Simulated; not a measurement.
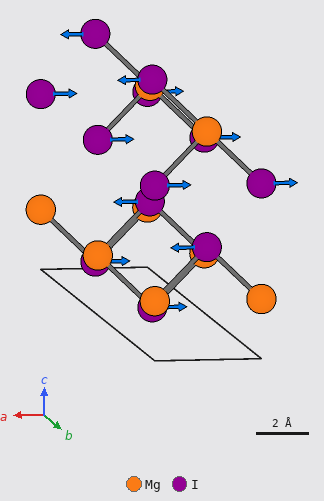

Phonons of a free-standing layer of MgI$_{2}$ (a generated structure), space group P-3m1 (No. 164), at the zone centre. The optical levels lie at 12 (×2), 24, 62 (×2), 63 (×2), 105, 108, 175 (×4), 291 (×2) cm⁻¹. One mode is drawn. Displacements are drawn as blue arrows; their common scale and sign are arbitrary. A ball-and-stick model of the 1 × 2 repeat of the cell, outlined in the plane, without the vacuum, seen from a free direction.

Method: DFT PBE+D3(BJ), scalar-relativistic, plane waves, PAW. Set-up: plane-wave cutoff 420 eV; k-point mesh 6 × 6 × 1; occupations fixed; no spin polarisation.

Frequencies are those without the non-analytic (LO–TO) term.

### To which level does it belong?

The level at 63 cm⁻¹. This is the E_g mode (doubly degenerate; one member of the set is drawn), optical level 4 of 8, counted from below (close levels taken together), Raman-active by symmetry. The Mg atoms hardly move; all motion is along a of the drawn cell; atoms of one kind move against one another, with no net shift of any sublattice.

Time and hardware: a run of the PBE+D3(BJ) phonon calculation behind this took 53 min on 4 threads of Arm Neoverse N1, with a peak memory of 5.5 GiB. The command was `dft run input.yaml --threads 4 --pin off --max-ram 8192MiB --backend cpu --events-out ev --progress --plain --runs-dir out`. The host was shared with other jobs. The program was a development build.
